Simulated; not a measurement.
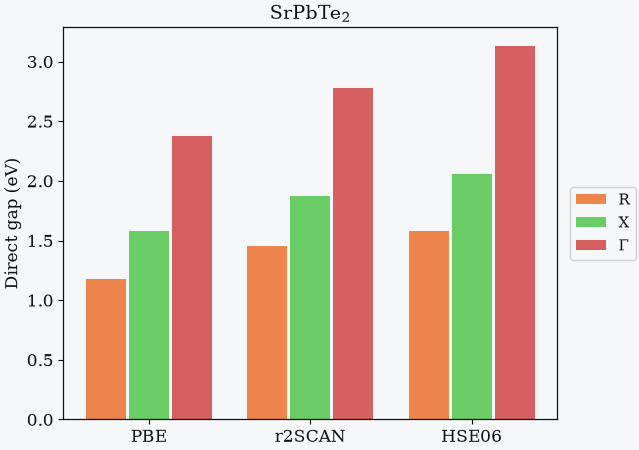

Direct gap at each named k point, by several methods on one cell of SrPbTe₂ (ordered alloy on rocksalt lattice), space group P4/mmm, 4 atoms in the cell, relaxed with r2SCAN; a = 4.680 Å, c = 6.649 Å (tetragonal axes). All runs are without spin-orbit coupling and carry no moments. In some of the methods the smallest gap is indirect or lies off these points.

```
method  program  R (eV)  X (eV)  Γ (eV)
   PBE  unnamed    1.18    1.58    2.38
r2SCAN  unnamed    1.45    1.87    2.78
 HSE06  unnamed    1.58    2.06    3.13
```

One method is left out: PBE0. Predict its row. It was run as: PBE0, built-in PAW set, 4×4×4 k mesh, 420 eV cutoff, fixed occupations.

PBE0 keeps the long-range exact exchange that HSE06 screens off, so it lies above HSE06, here by 0.60 eV at R. PBE0 gives 2.18 eV at R, 2.67 eV at X and 3.80 eV at Γ, which is +1.00 eV from PBE at R.

Does PBE0 open these direct gaps by one amount over PBE?

The shifts are +1.00 eV at R, +1.09 eV at X and +1.42 eV at Γ, and at points that aren't plotted +1.22 eV (Z), +1.50 eV (M) and +1.15 eV (A): over the named points that both runs hold, a spread of 0.50 eV on a mean of 1.23 eV, so one shift doesn't describe them.

How do the methods rank at R?

From low to high: PBE 1.18, r2SCAN 1.45, HSE06 1.58, PBE0 2.18 eV.

Settings. PBE: built-in PAW set, 6×6×4 k mesh, 420 eV cutoff, Fermi-Dirac smearing of 0.02 eV. r2SCAN: built-in PAW set, 6×6×4 k mesh, 500 eV cutoff, fixed occupations. HSE06: built-in PAW set, 4×4×4 k mesh, 420 eV cutoff, fixed occupations.

These are four of the 5 methods that were run on this cell. Spin-orbit coupling is left out, which matters for Pb and Te. The cell was built by a generator and needn't be a form met in nature. r2SCAN, HSE06 and PBE0: the PAW data sets were made with another functional. HSE06 and PBE0: the k mesh is thin for exact exchange. Over all k points computed the smallest gap is 1.14 eV in PBE, from the valence top at A to the conduction bottom at R.

Wall-clock times with 4 atoms in the input: PBE band structure, 12 s; r2SCAN single point, 17 s; PBE0 single point, 3.2 min; HSE06 single point, 3.4 min. They ran on 2 threads (processor not recorded). Launch command: `dft run input.yaml --threads 2 --pin off --max-ram 2211MiB --backend cpu --events-out ev --progress --plain --runs-dir out`. The times give a sense of scale, and aren't a controlled comparison. The program was a development build.
